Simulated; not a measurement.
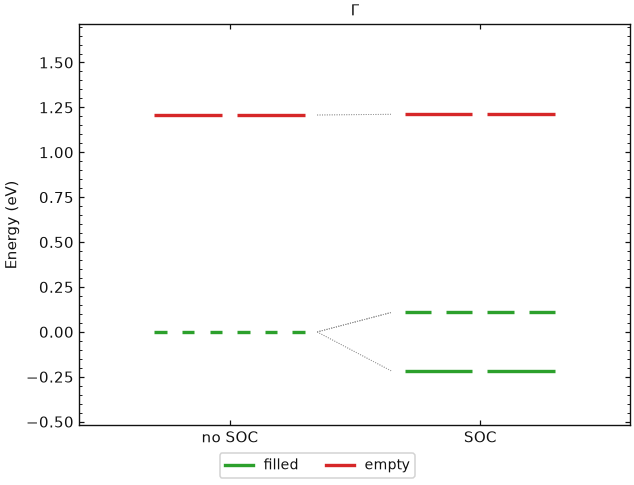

Levels at Γ, each bar one state with spin counted. Zero is the valence top without spin-orbit coupling, and the two sets are aligned on the mean of the six top valence states at Γ.

System: zincblende GaAs, space group F-43m (No. 216), 2 atoms in the primitive cell, relaxed with r2SCAN, then under −1 % hydrostatic strain; cubic a = 5.610 Å. Run without spin-orbit coupling: r2SCAN, built-in PAW set, 8×8×8 k mesh, 500 eV cutoff, fixed occupations. Run with it: r2SCAN, built-in PAW set, 8×8×8 k mesh, 500 eV cutoff, Fermi-Dirac smearing of 0.02 eV. Neither carries moments.

### How does spin-orbit coupling split the valence top at Γ?

The threefold valence top at Γ (six states with spin) splits into a fourfold level on top and a twofold one 0.33 eV below it, the split-off level.

### What happens to the direct gaps?

The vertical gap goes from 1.21 to 1.10 eV at Γ. A third of the splitting is 0.11 eV, which accounts for the change at Γ: the fourfold level rises by about that much.

### And the smallest gap over all k points computed?

It narrows from 1.21 eV (valence top at Γ, conduction bottom at Γ) to 1.10 eV.

The PAW data sets were made with another functional. LDA, GGA and most meta-GGA functionals understate gaps.

Timing: of two timed runs behind this (inputs of 2 atoms), the shorter took 2.4 s of wall time and the longer 4.4 s, on 2 threads of AMD EPYC 7R13 (Zen 3), plus one NVIDIA H100 GPU for one of the runs. Among them: r2SCAN single point, 2.4 s on 2 threads. The hosts were shared, so the times are rough. The program was a development build.
